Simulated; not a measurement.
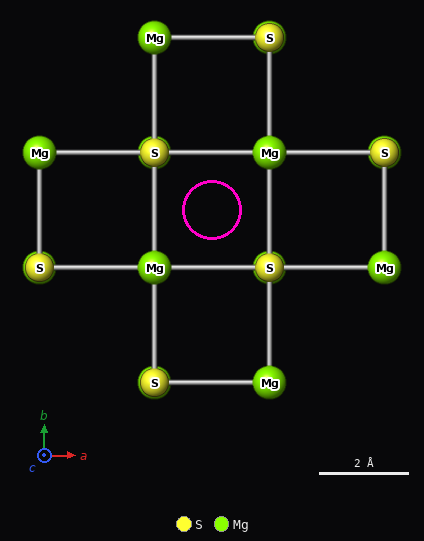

Perfect MgS. The picture is a ball-and-stick view of the atoms within 5.4 Å of one point, in a slice 5.0 Å thick across the line of sight, seen along the c axis.

These are results of DFT, PBEsol, PAW, plane waves, not measurements. (plane-wave cutoff 420 eV; k-point mesh 1 × 1 × 1; mesh shifted by (0.25, 0.25, 0.25); collinear spin) Fermi-Dirac smearing of 0.01 eV. A uniform background neutralises the charged cell. The axes drawn are those of the host's conventional cell.

An extra magnesium atom is put between the host's atoms (an interstitial) at the ringed place, in charge state −1. The supercell has 64 sites, and the atoms are relaxed at the host's cell.

**How do the neighbours respond?**

The Mg atom starts at a place that has, in the undisturbed host, about 4 Mg at 2.24 to 2.25 Å, 4 S at 2.24 to 2.25 Å around it and ends with 4 S at 2.33 to 2.36 Å, 4 Mg at 2.67 to 2.72 Å. Of the host's atoms, a magnesium atom moves furthest from its site, by 0.49 Å. The Mg atom itself moves about 0.09 Å from where it was put, the exact value depending on how a shift of the host is counted. The cell's net moment is 1.00 μB.

The relaxed defect, seen from the same direction:

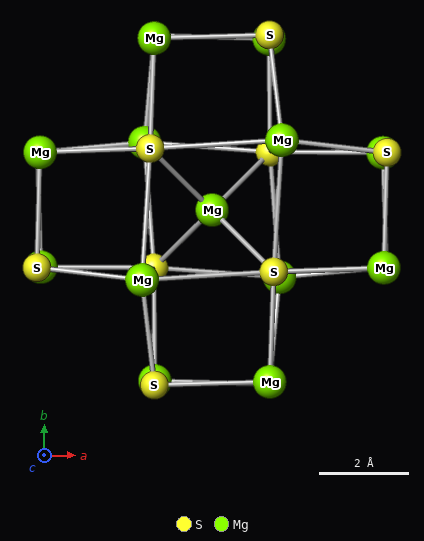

Limits of the set-up: the cell is charged, on a uniform background, and energies carry no finite-size correction.

The PBEsol relaxation behind this (65 atoms in its input) took 5.5 s on one NVIDIA GB200 GPU, with 8 threads of Arm Neoverse V2. Command: `dft run in.yaml --threads 8 --pin off --max-ram 118750MiB --runs-dir r --events-out ev --progress --plain --backend cuda --devices 0, --max-vram 170GiB`. The machine was shared, and the program was a development build.
